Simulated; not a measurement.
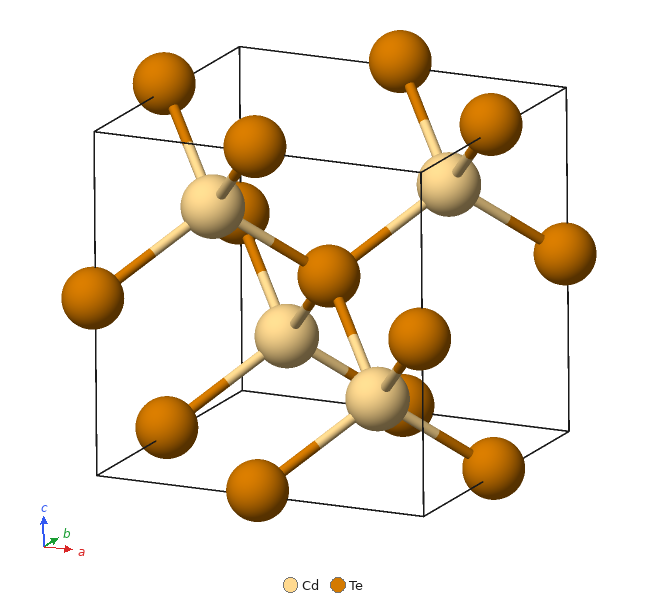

The figure gives a ball-and-stick picture of the atoms, viewed slightly off an axis. Thin lines show the drawn cell (a repeat of the simulation cell), with boundary atoms drawn in all their periodic places.

Edges and angles: a = 6.545 Å, b = 6.588 Å, c = 6.590 Å, α = 91.05°, β = 90.77°, γ = 89.14°.

Question: What is the chemical formula?

Answer: CdTe. The cell holds 4 Cd, 4 Te, counting shared atoms by their share.

Question: What is Cd bonded to?

Answer: Four Te in a tetrahedral arrangement at about 2.8 to 2.9 Å.

Question: What is the coordination of Te?

Answer: Four Cd in a tetrahedral arrangement at about 2.8 to 2.9 Å.

Question: Does the bonding give isolated units, chains, sheets or a framework?

Answer: The bonds build a three-dimensional framework.

Question: If the small displacements are ignored, what structure is it?

Answer: It is a distorted form of a face-centred cubic structure, space group F-43m (No. 216) within 0.25 Å: zinc blende (sphalerite type).

The model was built from a structure type known for this compound. The cell was then strained or its atoms displaced on purpose. It went into a calculation with the program.

Timing: the PBE single point behind this (2 atoms in its input) took 35 s of wall time on 2 threads of Arm Neoverse V2, with a peak memory of 0.92 GiB. Command: `dft run input.yaml --threads 2 --pin off --max-ram 2662MiB --backend cpu --events-out ev --progress --plain --runs-dir out`. The host was shared, so the time is rough. The program was a development build.
